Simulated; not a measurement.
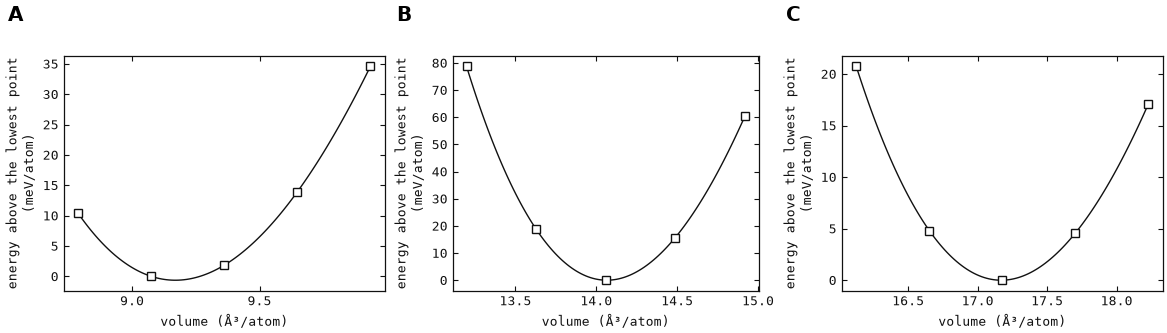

Each panel shows the energy above the lowest point against volume for one of these solids: CuO, Fm-3m (No. 225); Os, Fm-3m (No. 225); SrO, Fm-3m (No. 225).

Calculation (development build): equation of state of a cubic crystal from periodic Kohn-Sham density functional theory without spin, third-order Birch-Murnaghan fit to the free energies; pressure of the converged LAPW basis. Level: r2SCAN.

Which panel belongs to which solid?

A is CuO (energy above the lowest point from 0.0 meV/atom to 34.6 meV/atom, V0 9.17 Å³/atom, B0 206 GPa); B is Os (energy above the lowest point from 0.0 meV/atom to 78.8 meV/atom, V0 14.06 Å³/atom, B0 418 GPa); C is SrO (energy above the lowest point from 0.0 meV/atom to 20.7 meV/atom, V0 17.17 Å³/atom, B0 93.5 GPa).

For CuO, limits of the calculation: cubic model structure, not the ambient form; no spin polarisation, a magnetic state may lie lower.

For Os, limits of the calculation: cubic model structure, not the ambient form; modest k-mesh, values are not fully converged in k.
